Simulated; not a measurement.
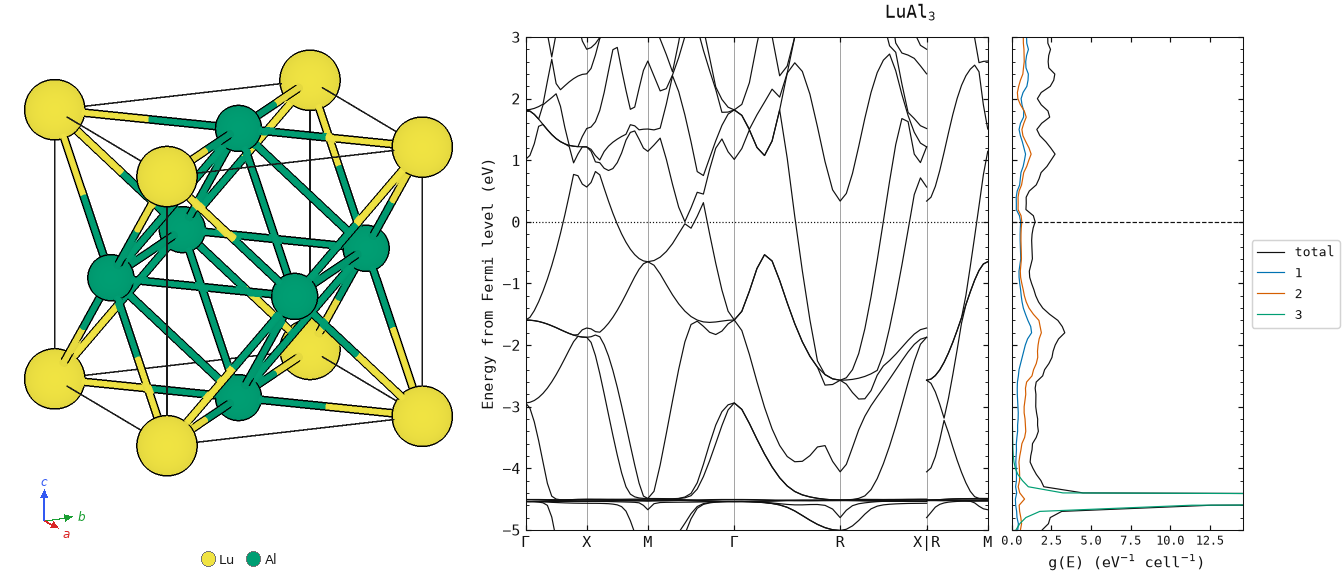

Band structure and density of states, beside the structure. Energies are counted from the Fermi level. The partial curves are projected on Löwdin-orthogonalised atomic shells.

The material is LuAl3, space group Pm-3m, 4 atoms in the cell, AuCu3 type; a = 4.15 Å, b = 4.15 Å, c = 4.15 Å, α = 90.00°, β = 90.00°, γ = 90.00°.

Method: DFT PBEsol, scalar-relativistic, plane waves, PAW, no spin polarisation, 8×8×8 k mesh, Gaussian smearing of 0.05 eV.

**Assign each number in the legend. The candidates: Al 3p, Lu 4f, Lu 5d.**

1 is Lu 5d; 2 is Al 3p; 3 is Lu 4f.

**Does this material conduct, going by its bands?**

A metal: 2 bands cross the Fermi level along this path.

The structure was built from a prototype or by substitution, so it need not be a known phase. Spin-orbit coupling is left out, which matters for Lu.

The PBEsol single point behind this (4 atoms in its input) took 9.4 s of wall time on 4 threads (processor not recorded). The program was a development build.
